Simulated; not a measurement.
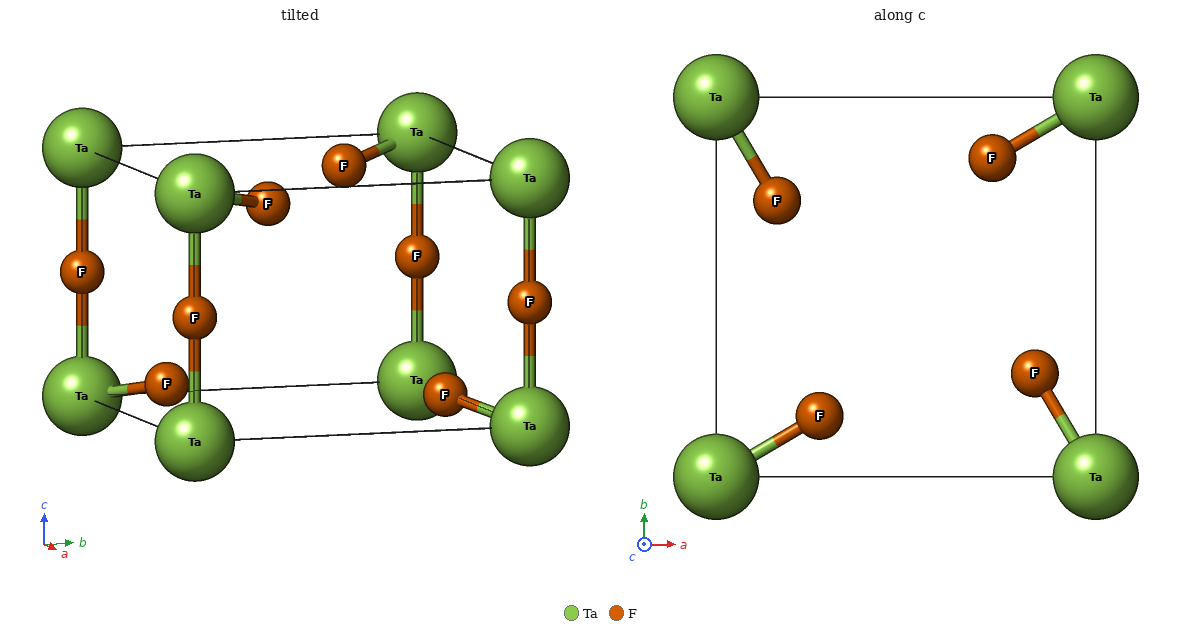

Ball-and-stick model, viewed slightly off an axis and along the c axis. The conventional unit cell is drawn as a box. Cell: a = 5.82 Å, b = 5.82 Å, c = 4.12 Å, α = 90.00°, β = 90.00°, γ = 90.00°.

The model was built from a random cell made by a generator, so it need not be a real form of the compound. Earlier steps of the study, as a rule a relaxation of our own, may have changed the cell and positions, so they can lie some per cent off the listed ones. It went into a calculation with the program.

**Describe the arrangement of the atoms.**

Composition: TaF5. Space group P-4 (No. 81), lattice primitive tetragonal. Content of the cell: 1 Ta, 5 F (Z = 1). Each Ta has six F in a distorted octahedral arrangement at about 1.9 to 2.1 Å. F takes two kinds of site: 4h with one Ta at about 1.9 Å; 1b with two Ta in a linear arrangement at about 2.1 Å. The bonds build TaF5 chains along [001].

Electronic-structure method: unnamed code, DFT PBE, scalar-relativistic, plane waves, PAW. Parameters: a cutoff energy of 420 eV, a 4×4×6 mesh of k-points, Gaussian smearing of 0.02 eV, no spin polarisation.

**Metal or not?**

An insulator at this level, with a gap of 5.85 eV, indirect.

**Give the Bader charge of each element.**

Ta +3.15 e; F -0.70 to -0.61 e.

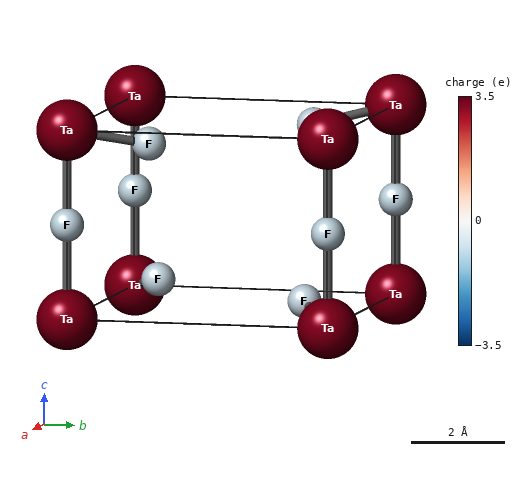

The atoms coloured by those charges. The run's cell of 6 atoms is drawn.

**Has the structure come to rest?**

Yes. All forces vanish to within 0.01 eV/Å. The pressure is 0.0 GPa, close to zero.
